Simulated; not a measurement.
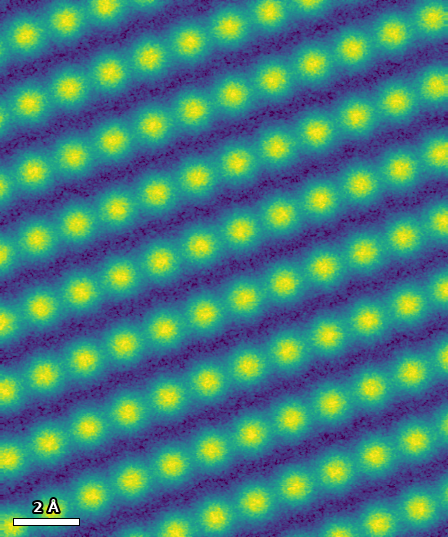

Integrated-DPC-like image of a crystal. Simulated as the projected potential of neutral atoms (B = 0.8 Å²) blurred by a 0.66 Å probe, the thin-sample limit of integrated differential phase contrast. The display is stretched by a gamma of 0.65; percentages refer to the linear signal. Shot noise and a slight drift were added.

Q: Give the net of the columns and its spacings.

A: The pattern repeats on a centred rectangular net of 1.3 × 4.0 Å.

Q: Which plane group does this projection have?

A: c2mm: perpendicular mirror lines on a centred net, with further twofold points between them.

Q: How many columns does the smallest repeating cell hold, and how many levels of brightness?

A: 1 column in the primitive cell of 2.7 Å², all of one brightness.

The crystal is SmS (Fm-3m, No. 225) seen along [221]. Model: the end point of a relaxation with the program, DFT PBEsol, scalar-relativistic, plane waves, PAW; the starting structure was generated, so it need not be a known form of this composition.

The PBEsol cell relaxation behind this (2 atoms in its input) took 3.8 min of wall time on 4 threads of Arm Neoverse N1, with a peak memory of 0.67 GiB. Command: `dft run input.yaml --threads 4 --pin off --max-ram 4096MiB --backend cpu --events-out ev --progress --plain --runs-dir out`. The host was shared, and the program was a development build.
